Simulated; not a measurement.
Consider HfO2.

The calculation's input:

```
crystal:
  lattice:
    - [5.1550308707, 0.0638620462, 0.0638620462]
    - [0.0638620462, 5.1550308707, 0.0638620462]
    - [0.0638620462, 0.0638620462, 5.1550308707]
  atoms:
    - { symbol: Hf, position: [0.0186011175, 0.0186011175, 0.0186011175] }
    - { symbol: Hf, position: [0.9465303079, 0.4772398885, 0.4772398885] }
    - { symbol: Hf, position: [0.4772398885, 0.9465303079, 0.4772398885] }
    - { symbol: Hf, position: [0.4772398885, 0.4772398885, 0.9465303079] }
    - { symbol: O, position: [0.2465366412, 0.2465366412, 0.2465366412] }
    - { symbol: O, position: [0.2971190329, 0.2971190329, 0.8463655871] }
    - { symbol: O, position: [0.2971190329, 0.8463655871, 0.2971190329] }
    - { symbol: O, position: [0.2073402141, 0.7616373306, 0.7616373306] }
    - { symbol: O, position: [0.8463655871, 0.2971190329, 0.2971190329] }
    - { symbol: O, position: [0.7616373306, 0.2073402141, 0.7616373306] }
    - { symbol: O, position: [0.7616373306, 0.7616373306, 0.2073402141] }
    - { symbol: O, position: [0.7355643538, 0.7355643538, 0.7355643538] }
scf:
  occupations: { method: fixed }
output:
  forces: true
  stress: true
  eigenvalues: true
  polarization: {}
  write_density: true
  write_potential: true
  elf: true
  volumetric_format: npy
hamiltonian:
  xc: pbesol
basis:
  ecutwfc: 560
kpoints:
  mp_grid: { grid: [4, 4, 4] }
relax:
  f_tol: 0.004
  max_steps: 120
```

Command:

```sh
dft run input.yaml --threads 4 --pin off --max-ram 8192MiB --backend cpu --events-out ev --progress --plain --runs-dir out
```

Below, planes, directions and counts refer to the conventional cell (a = 7.20 Å, b = 7.20 Å, c = 9.15 Å, α = 90.00°, β = 90.00°, γ = 120.00°).

The fields are those of the relaxed geometry.

Space group R3m; a generated structure, not necessarily the stable one; computed pressure about −10 GPa in this cell.

These are results of an electronic-structure code, DFT PBEsol, scalar-relativistic, plane waves, PAW, not measurements.

### What can the converged valence pseudo-density and electron localisation function tell about the bonding?

Hf–O (2.17 Å): the density is about 0.62 e/Å³ at the midpoint; the ELF peaks at about 0.85 in the valence shell of O, 0.6 Å from its nucleus, and drops to about 0.20 between the two atoms (no localised pair shows between them).

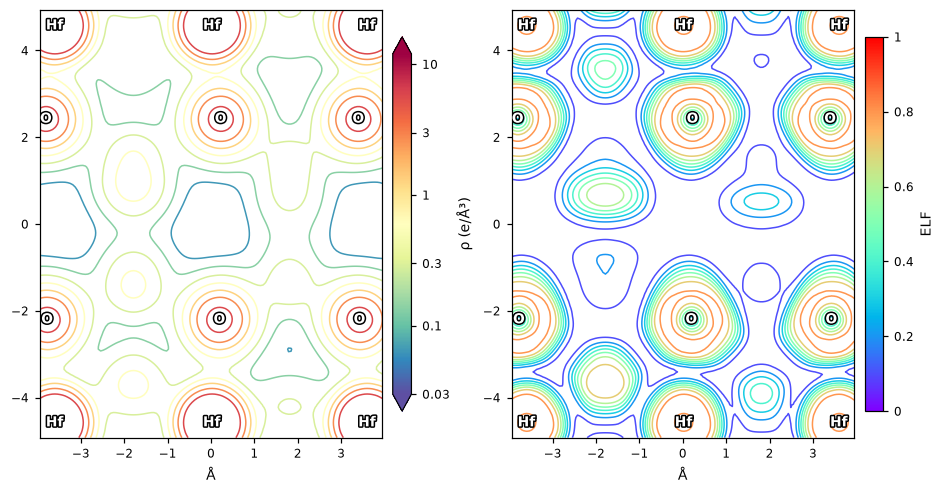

Computed valence pseudo-density and electron localisation function on the (100) plane of the conventional cell, in this order. Atoms just off the plane (O, 0.8 Å away) can leave unmarked features too.

In a PAW calculation such maps are meaningful between the atoms, not at the nuclei.

Cost: the PBEsol relaxation behind this (12 atoms in its input) took 3.3 min of wall time on 4 threads of Arm Neoverse N1, with a peak memory of 0.96 GiB. The host was shared, and the program was a development build.
